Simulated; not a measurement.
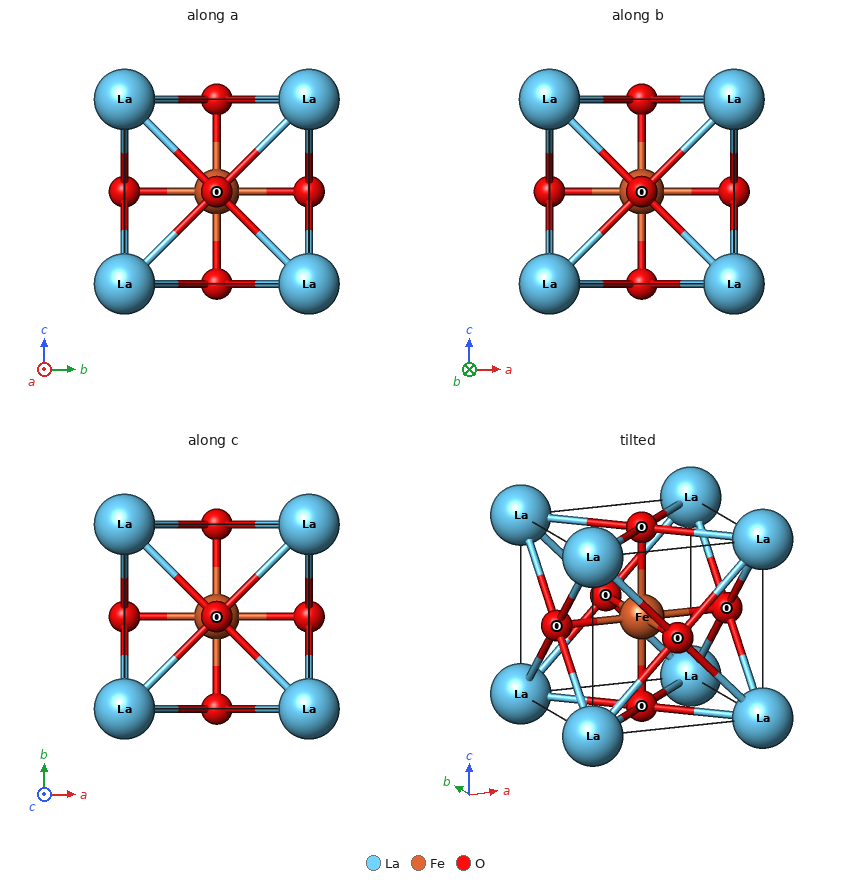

A ball-and-stick rendering, viewed along the a axis, along the b axis, along the c axis and slightly off an axis. The parallelepiped is the conventional unit cell.

Lattice parameters: a = 3.865 Å, b = 3.865 Å, c = 3.865 Å, α = 90.00°, β = 90.00°, γ = 90.00°. Put a along x and b in the xy plane.

Q: Set out the cell and atoms as a POSCAR file.

A:
```
La Fe O
1.0
     3.865    0.000    0.000
     0.000    3.865    0.000
     0.000    0.000    3.865
La Fe O
1 1 3
Direct
  0.0000 0.0000 0.0000
  0.5000 0.5000 0.5000
  0.5000 0.5000 0.0000
  0.0000 0.5000 0.5000
  0.5000 0.0000 0.5000
```

The initial geometry was a structure type filled with these elements by a generator (whether the compound takes this form wasn't checked). Atoms and cell were optimised with the program, DFT PBE, scalar-relativistic, plane waves, PAW.

Time and hardware: the PBE cell relaxation behind this (5 atoms in its input) took 91 s (wall time) on one thread of Arm Neoverse V2, with a peak memory of 0.45 GiB. The host was shared, so the time is rough. The program was a development build.
